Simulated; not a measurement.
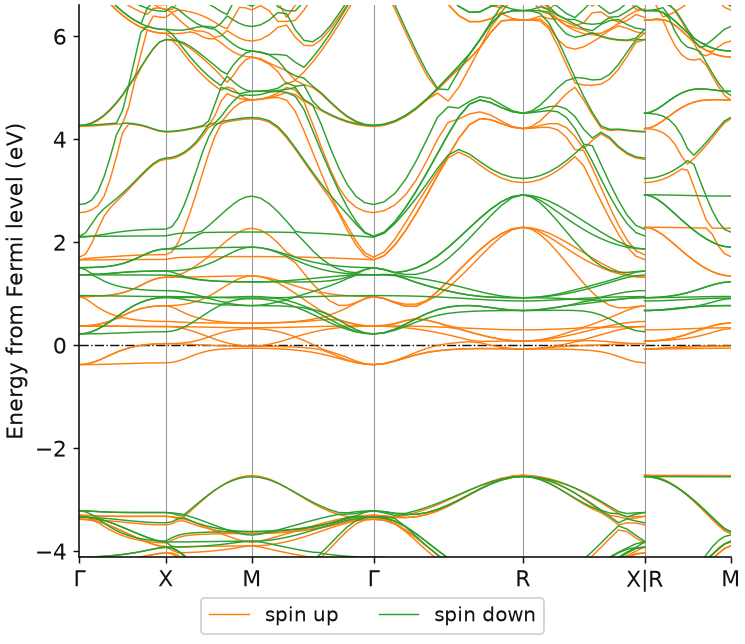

Write a caption that states what the plot shows.

Band structure of PaI3, space group Pm-3m, 4 atoms in the cell, ReO3 type. Computed with an electronic-structure code: DFT PBEsol, scalar-relativistic, plane waves, PAW, spin-polarised, 6×6×6 k mesh, 420 eV cutoff, Gaussian smearing of 0.05 eV. Energies are counted from the Fermi level.

A half-metal: spin-up bands cross the Fermi level, while the spin-down bands leave a gap of 2.77 eV along the path around it. The cell's moment is 2.0 μB, a whole number as a half-metal requires. 3 bands within 1.5 eV of the Fermi level are narrower than 0.3 eV along the path; they lie between 0.1 and 1.0 eV and signal localised states.

The structure was built from a prototype or by substitution, so it need not be a known phase. Spin-orbit coupling is left out, which matters for Pa.

The run behind this (4 atoms in its input, 3 SCF iterations) took 32 s of wall time on 4 threads of Arm Neoverse V1, with a peak memory of 1.3 GiB. The host was shared, and the program was a development build.
